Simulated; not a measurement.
## Al2O: a changed input and its effect

System: Al2O (P1, 12 atoms in the cell).
Method of run 1: DFT PBE, scalar-relativistic, plane waves, PAW, no spin polarisation.

The structure was made by a generator, so it may or may not be a known phase. Text and figures count atoms from 1; the logs count them from 0 in places.

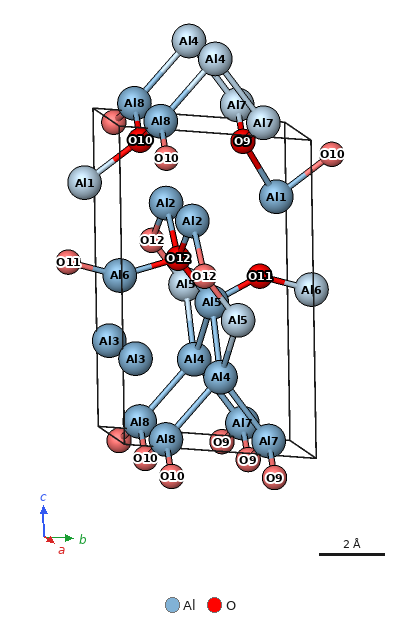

Fig. 1: The structure (ball-and-stick view of the cell of the calculation, seen slightly off an axis; neighbours outside the cell are drawn fainter; atoms are numbered from 1 in the order of the input).

The input, run 1:
```yaml
crystal:
  lattice:
    - [3.1087998763, 0.0, 0.0]
    - [-0.1869644418, 6.2330122503, 0.0]
    - [-0.6211848125, -1.2367865145, 9.810971593]
  atoms:
    - { symbol: Al, position: [0.2031887701, 0.9220110165, 0.7739105627] }
    - { symbol: Al, position: [0.9929570142, 0.374341055, 0.7178813648] }
    - { symbol: Al, position: [0.9852136319, 0.0668529922, 0.2713996548] }
    - { symbol: Al, position: [0.9785166061, 0.5100601042, 0.232307501] }
    - { symbol: Al, position: [0.51881851, 0.5333010913, 0.44227511] }
    - { symbol: Al, position: [0.509845411, 0.0562411115, 0.5054092036] }
    - { symbol: Al, position: [0.9470369779, 0.7602945055, 0.0410607342] }
    - { symbol: Al, position: [0.9467749206, 0.224108357, 0.0221778707] }
    - { symbol: O, position: [0.4256815405, 0.7227903677, 0.9515620237] }
    - { symbol: O, position: [0.4276950973, 0.185180015, 0.9313632441] }
    - { symbol: O, position: [0.5147872888, 0.7874311236, 0.5357940296] }
    - { symbol: O, position: [0.5494842317, 0.3573882606, 0.5748587007] }
basis:
  ecutwfc: 420
kpoints:
  mp_grid: { grid: [6, 4, 2] }
hamiltonian:
  xc: pbe
scf:
  occupations: { method: gaussian, width: 0.1 }
  lower_state_search: "off"
output:
  forces: true
  stress: true
  eigenvalues: true
```

Command:
```bash
dft run input.yaml --threads 1 --pin off --max-ram 2560MiB --backend cpu --events-out ev --progress --plain --runs-dir out
```

Hardware: 1 thread of Arm Neoverse V1, 24 GiB of memory available, shared host.

Output, shortened to warnings, some set-up lines, iterations and results (run 1):
```
Basis set: ecut = 420 eV, 3735 PW (Γ), exchange–correlation on 48×90×144 points (8 copies of the dense FFT grid, shifted against one another)
Symmetry: 1 space group operations
k-points: 28 of 48 (time reversal used)
Initial density: superposition of atomic densities (neutral atoms: chi_scale 0, normalization atom), corrected by the library's trained network
[...]
SCF iter   1: F=—  HF=-6572.185180 eV  |F-HF|=—  |Δ(HF+E_count)|=         —  Δρ=4.51e-3  dr2=2.17e-1  ethr=1.77e-3  ⟨swp⟩=7.5  Hψ=5286  notcnv=0  defer=15
SCF iter   2: F=—  HF=-6572.171563 eV  |F-HF|=—  |Δ(HF+E_count)|=   1.36e-2  Δρ=2.50e-3  dr2=6.35e-2  ethr=4.53e-4  ⟨swp⟩=1.0  Hψ=1232  notcnv=0  defer=17
SCF iter   3: F=—  HF=-6572.165739 eV  |F-HF|=—  |Δ(HF+E_count)|=   5.82e-3  Δρ=1.69e-3  dr2=1.04e-2  ethr=1.32e-4  ⟨swp⟩=1.6  Hψ=1205  notcnv=0  defer=17
SCF iter   4: F=—  HF=-6572.164280 eV  |F-HF|=—  |Δ(HF+E_count)|=   1.46e-3  Δρ=5.04e-4  dr2=8.56e-4  ethr=2.16e-5  ⟨swp⟩=2.2  Hψ=1416  notcnv=0  defer=17
SCF iter   5: F=—  HF=-6572.164144 eV  |F-HF|=—  |Δ(HF+E_count)|=   1.37e-4  Δρ=1.93e-4  dr2=1.38e-4  ethr=1.78e-6  ⟨swp⟩=2.1  Hψ=1346  notcnv=0  defer=17
SCF iter   6: F=—  HF=-6572.164138 eV  |F-HF|=—  |Δ(HF+E_count)|=   5.64e-6  Δρ=1.52e-4  dr2=4.36e-5  ethr=2.88e-7  ⟨swp⟩=2.0  Hψ=1384  notcnv=0  defer=17
SCF iter   7: F=—  HF=-6572.164226 eV  |F-HF|=—  |Δ(HF+E_count)|=   8.81e-5  Δρ=3.74e-5  dr2=5.62e-6  ethr=9.09e-8  ⟨swp⟩=2.1  Hψ=1485  notcnv=0  defer=18
SCF iter   8: F=—  HF=-6572.164226 eV  |F-HF|=—  |Δ(HF+E_count)|=   2.09e-7  Δρ=1.09e-5  dr2=7.16e-7  ethr=1.17e-8  ⟨swp⟩=2.4  Hψ=1538  notcnv=0  defer=18
SCF iter   9: F=—  HF=-6572.164226 eV  |F-HF|=—  |Δ(HF+E_count)|=  3.34e-10  Δρ=1.19e-5  dr2=2.66e-7  ethr=1.49e-9  ⟨swp⟩=2.0  Hψ=1442  notcnv=0  defer=18
SCF iter  10: F=-6572.164226 eV  HF=-6572.164226 eV  |F-HF|=6.25e-9  |Δ(HF+E_count)|=   5.15e-8  Δρ=1.99e-6  dr2=1.54e-8  ethr=2.08e-10  ⟨swp⟩=10.9  Hψ=4437  notcnv=0
SCF 1 converged in 10 iterations: F = -6572.164226 eV  dr2 = 1.54e-8
SCF converged after 10 iterations
Free energy (F): -6572.164226 eV
Harris-Foulkes:  -6572.164226 eV  (|F-HF|=6.25e-9)
Internal energy: -6572.137527 eV  (E = F + TS)
E sigma→0 (E₀):  -6572.150876 eV
Entropy (-TS):   -0.026699 eV (-2.225 meV/atom)
Fermi energy:    6.185758 eV
--- Per-component energies (eV) ---
  E_band       = -51.954027
  E_kinetic    = 882.106426
  E_local      = -2214.584125  (includes V_loc(G=0)·N_el)
  E_nonlocal   = 274.507849
  E_hartree    = 890.619356
  E_xc         = -608.736349
  E_vxc        = -602.538133  (∫ρ·V_xc dr)
  E_paw        = -4371.436015  (= ΣΔE_a)
  E_vpaw       = -172.695974  (= ΣTr[D̂ρ^β])
  E_aug_tail   = 0.009798  (compensation charges beyond the density's cutoff)
  E_ewald      = -1424.624467
  E_smearing   = -0.026699  (= −TS)
  E_closure    = -0.000000  (closes the sum)
  Σ components = -6572.164226   (vs F -6572.164226, Δ=0.00e0)
--- Forces (eV/Å), atoms counted from 1 ---
  atom   1  Al     0.91324472    -0.22179072     0.23058699
  atom   2  Al     0.16464233     0.26805881    -0.17109665
  atom   3  Al    -0.03023478    -0.12537105    -0.04542070
  atom   4  Al    -0.07628441     0.04000521     0.23421780
  atom   5  Al    -0.00706464     0.52207007    -0.12654346
  atom   6  Al     0.03057153    -0.05855366    -0.59961748
  atom   7  Al    -0.14977585    -0.21821986     0.06056430
  atom   8  Al    -0.03338061     0.05836761     0.26519266
  atom   9  O     -0.23381169     0.53646758    -0.23637080
  atom  10  O     -0.36571023    -0.38021691    -0.03707099
  atom  11  O     -0.18650320     0.08189741     0.49256827
  atom  12  O     -0.02569133    -0.50271982    -0.06696224
  max |Σ_I F_I| component: 4.77e-5 eV/Å
--- Stress (GPa, compression-positive) ---
       -2.989352       0.581375      -0.320590
        0.581383      -0.267190      -0.821303
       -0.320596      -0.821342       0.298558
  P = ⅓ Tr σ = -0.9860 GPa (-9.860 kbar)
```

For run 2 the input was changed thus:
```diff
-    - { symbol: O, position: [0.4256815405, 0.7227903677, 0.9515620237] }
-    - { symbol: O, position: [0.4276950973, 0.185180015, 0.9313632441] }
-    - { symbol: O, position: [0.5147872888, 0.7874311236, 0.5357940296] }
-    - { symbol: O, position: [0.5494842317, 0.3573882606, 0.5748587007] }
+    - { symbol: O, position: [0.4256815405, 0.7227903677, 0.9515620237], spin: 1.0 }
+    - { symbol: O, position: [0.4276950973, 0.185180015, 0.9313632441], spin: 1.0 }
+    - { symbol: O, position: [0.5147872888, 0.7874311236, 0.5357940296], spin: 1.0 }
+    - { symbol: O, position: [0.5494842317, 0.3573882606, 0.5748587007], spin: 1.0 }
+  populations: true
+magnetization:
+  spin_polarized: true
```

What does this change do to the results?

The energy is the same within 0.01 meV per atom. With spin allowed, the absolute moment of the cell comes to 0.00 μB. The SCF takes 19 iterations against 10. On the same kind of shared host run 2 took about 4.4 times as long. The two runs start from different initial densities, which also moves the count.

Output, shortened to warnings, some set-up lines, iterations and results (run 2):
```
WARN: the starting moments were not kept: the SCF closed with an absolute magnetisation of 4.9e-5 μB, where they sum to 4 μB in size (4 sites). That is at most 0.1 of that sum. Measured as dr2_m measures the in/out step, that magnetisation stands 1.1e-10 eV from none, at or under the dr2_threshold of 1.0e-7 eV: it is no larger than a step whose dr2_m would equal this threshold. The system may …
Basis set: ecut = 420 eV, 3735 PW (Γ), exchange–correlation on 48×90×144 points (8 copies of the dense FFT grid, shifted against one another)
Symmetry: 1 space group operations
k-points: 28 of 48 (time reversal used)
Initial density: superposition of atomic densities (chi_scale 0.1, normalization cell, long waves 75 % of neutral atoms (reshape's long-wave potential 1.75 eV rms, cloud 1.87 Å wide))
[...]
SCF iter   1: F=—  HF=-6573.284183 eV  |F-HF|=—  |Δ(HF+E_count)|=         —  Δρ=4.53e-2 (↑3.79e-2 ↓4.53e-2)  dr2=1.93e1  dr2_m=2.25e0  M=0.398 μB ∫|m|=1.009 μB  β_m=0.30  …
SCF iter   2: F=—  HF=-6572.902120 eV  |F-HF|=—  |Δ(HF+E_count)|=   3.82e-1  Δρ=3.26e-2 (↑3.05e-2 ↓3.26e-2)  dr2=1.09e1  dr2_m=1.29e0  M=0.282 μB ∫|m|=0.802 μB  β_m=0.30  …
SCF iter   3: F=—  HF=-6571.922795 eV  |F-HF|=—  |Δ(HF+E_count)|=   9.79e-1  Δρ=2.38e-2 (↑2.38e-2 ↓1.85e-2)  dr2=5.18e-1  dr2_m=7.43e-1  M=0.256 μB ∫|m|=0.633 μB  β_m=0.30  …
SCF iter   4: F=—  HF=-6571.989801 eV  |F-HF|=—  |Δ(HF+E_count)|=   6.70e-2  Δρ=1.63e-2 (↑1.55e-2 ↓1.63e-2)  dr2=1.08e-1  dr2_m=4.28e-1  M=0.261 μB ∫|m|=0.538 μB  β_m=0.30  …
SCF iter   5: F=—  HF=-6572.057630 eV  |F-HF|=—  |Δ(HF+E_count)|=   6.78e-2  Δρ=1.25e-2 (↑1.18e-2 ↓1.25e-2)  dr2=4.61e-2  dr2_m=2.52e-1  M=0.209 μB ∫|m|=0.438 μB  β_m=0.30  …
[... 10 lines ...]
SCF iter  16: F=-6572.164226 eV  HF=-6572.164226 eV  |F-HF|=1.92e-8  |Δ(HF+E_count)|=   6.65e-7  Δρ=2.26e-6 (↑2.26e-6 ↓1.85e-6)  dr2=3.31e-8  dr2_m=3.00e-9  M=0.001 μB …
SCF iter  17: F=-6572.164226 eV  HF=-6572.164226 eV  |F-HF|=1.03e-8  |Δ(HF+E_count)|=   2.45e-8  Δρ=1.57e-6 (↑1.35e-6 ↓1.57e-6)  dr2=1.29e-8  dr2_m=3.01e-10  M=-0.000 μB …
SCF iter  18: F=-6572.164226 eV  HF=-6572.164226 eV  |F-HF|=2.63e-10  |Δ(HF+E_count)|=   1.91e-9  Δρ=3.89e-7 (↑3.89e-7 ↓3.11e-7)  dr2=9.77e-10  dr2_m=1.63e-10  M=-0.000 μB …
SCF iter  19: F=-6572.164226 eV  HF=-6572.164226 eV  |F-HF|=1.82e-12  |Δ(HF+E_count)|=  7.36e-10  Δρ=1.59e-7 (↑1.59e-7 ↓1.59e-7)  dr2=1.43e-10  dr2_m=3.28e-11  M=0.000 μB …
SCF 1 converged in 19 iterations: F = -6572.164226 eV  dr2 = 1.43e-10
SCF converged after 19 iterations
Magnetization: 0.0000 μB (24.0000 up, 24.0000 down)
Absolute magnetization: 0.0000 μB (∫|ρ↑−ρ↓|, with the PAW one-centre terms)
Spin contamination: 0.0000 ħ² per cell (⟨S²⟩ above its minimum at these occupations)
Per-site moments (μB) at R_I (Å): [(2.8061236559019982e-6, 0.9018182449412943), (1.017680940213571e-7, 0.785863876273027), (-2.4063162118293047e-6, 1.1379577640213403), (-1.7257795446067644e-6, 1.057742286960542), (-3.087760090936725e-9, 0.7158728879193853), (-2.162767247496975e-7, …
Free energy (F): -6572.164226 eV
Harris-Foulkes:  -6572.164226 eV  (|F-HF|=1.82e-12)
Internal energy: -6572.137526 eV  (E = F + TS)
E sigma→0 (E₀):  -6572.150876 eV
Entropy (-TS):   -0.026700 eV (-2.225 meV/atom)
Fermi energy:    6.185756 eV
--- Per-component energies (eV) ---
  E_band       = -51.954198
  E_kinetic    = 882.106788
  E_local      = -2214.585834  (includes V_loc(G=0)·N_el)
  E_nonlocal   = 274.508057
  E_hartree    = 890.620667
  E_xc         = -608.736389
  E_vxc        = -602.538183  (∫ρ·V_xc dr)
  E_paw        = -4371.436147  (= ΣΔE_a)
  E_vpaw       = -172.696082  (= ΣTr[D̂ρ^β])
  E_aug_tail   = 0.009798  (compensation charges beyond the density's cutoff)
  E_ewald      = -1424.624467
  E_smearing   = -0.026700  (= −TS)
  E_closure    = -0.000000  (closes the sum)
  Σ components = -6572.164226   (vs F -6572.164226, Δ=0.00e0)
--- Forces (eV/Å), atoms counted from 1 ---
  atom   1  Al     0.91324103    -0.22177253     0.23056810
  atom   2  Al     0.16463991     0.26804567    -0.17109068
  atom   3  Al    -0.03023425    -0.12536485    -0.04542712
  atom   4  Al    -0.07628437     0.04000153     0.23418503
  atom   5  Al    -0.00706406     0.52207705    -0.12652127
  atom   6  Al     0.03056996    -0.05856375    -0.59959011
  atom   7  Al    -0.14977627    -0.21822977     0.06054719
  atom   8  Al    -0.03338171     0.05837399     0.26517137
  atom   9  O     -0.23380618     0.53647165    -0.23633483
  atom  10  O     -0.36570992    -0.38022824    -0.03703874
  atom  11  O     -0.18650777     0.08190590     0.49253962
  atom  12  O     -0.02568756    -0.50270931    -0.06699877
  max |Σ_I F_I| component: 9.78e-6 eV/Å
--- Stress (GPa, compression-positive) ---
       -2.989388       0.581375      -0.320591
        0.581384      -0.267207      -0.821325
       -0.320597      -0.821365       0.298565
  P = ⅓ Tr σ = -0.9860 GPa (-9.860 kbar)
--- Löwdin populations: 12 sites ---
[...]
```

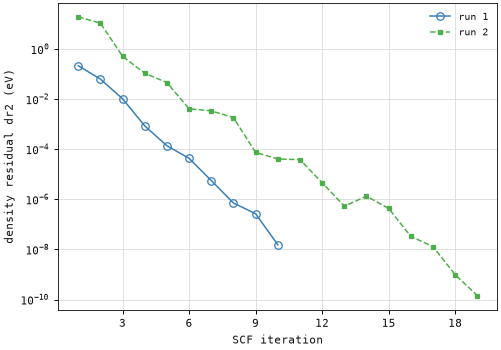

Fig. 2: Convergence of the two runs: density residual dr2 against the SCF iteration. Run 1 takes 10 iterations in all, and run 2 takes 19.

The two runs side by side:

```csv
quantity,run 1,run 2
outcome,converged,converged
free energy per atom (eV),−547.6804,−547.6804
"energy per atom, smearing taken to zero (eV)",−547.6792,−547.6792
gap on the mesh (eV),0.00,0.00
pressure (GPa),−0.99,−0.99
largest force (eV/Å),0.968,0.968
SCF iterations,10,19
irreducible k-points,28,28
plane waves at Γ,3735,3735
net moment of the cell (μB),–,0.00
absolute moment of the cell (μB),–,0.00
wall time (shared host),17 s,75 s
```

For run 2: Warnings: starting moments were lost or changed.
